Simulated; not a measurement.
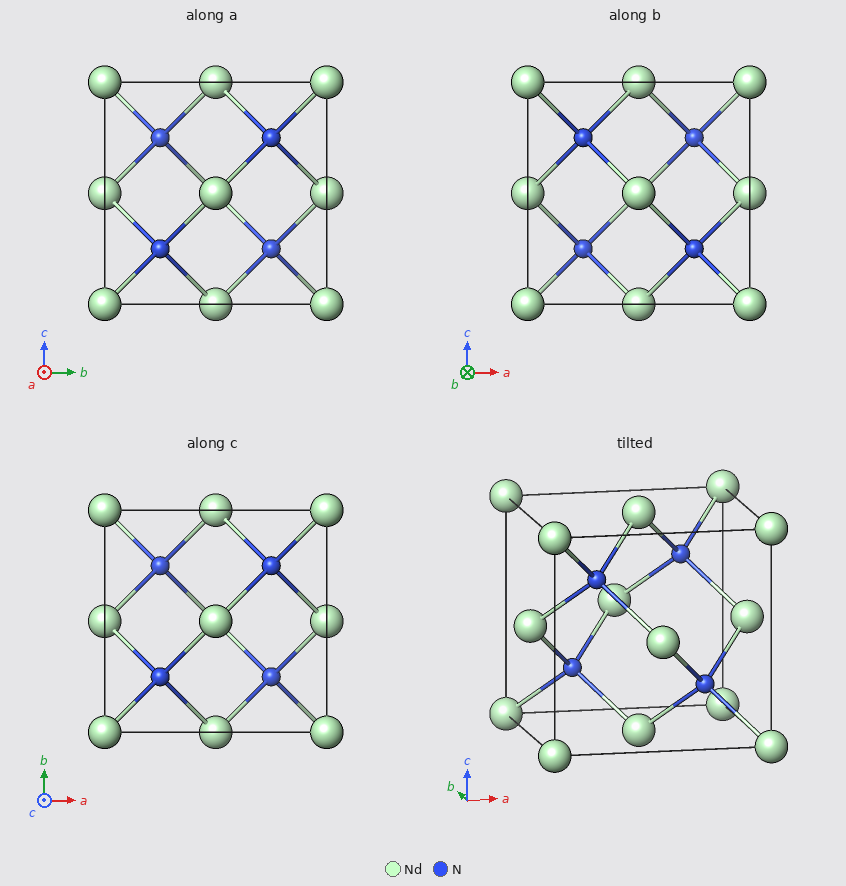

View along the a axis, along the b axis, along the c axis and slightly off an axis, drawn as a ball-and-stick model. One conventional unit cell is framed, with atoms on its boundary repeated.

Lattice parameters: a = 5.421 Å, b = 5.421 Å, c = 5.421 Å, α = 90.00°, β = 90.00°, γ = 90.00°.

Express the structure as a table of Wyckoff sites.

Space group F-43m (No. 216).
```json
{"atom": "Nd", "site": "4a", "x": "0.0000", "y": "0.0000", "z": "0.0000"}
{"atom": "N", "site": "4d", "x": "0.2500", "y": "0.2500", "z": "0.7500"}
```

The structure was taken from a structure type filled with these elements by a generator (whether the compound takes this form wasn't checked). Earlier steps of the study may have refined or changed the cell and positions. The program was used for an electronic-structure calculation on it.

The run behind this (2 atoms in its input, 2 SCF iterations) needed 26 s of wall time on 2 threads of Arm Neoverse V1, with a peak memory of 0.5 GiB. The host was shared with other jobs. The program was a development build.
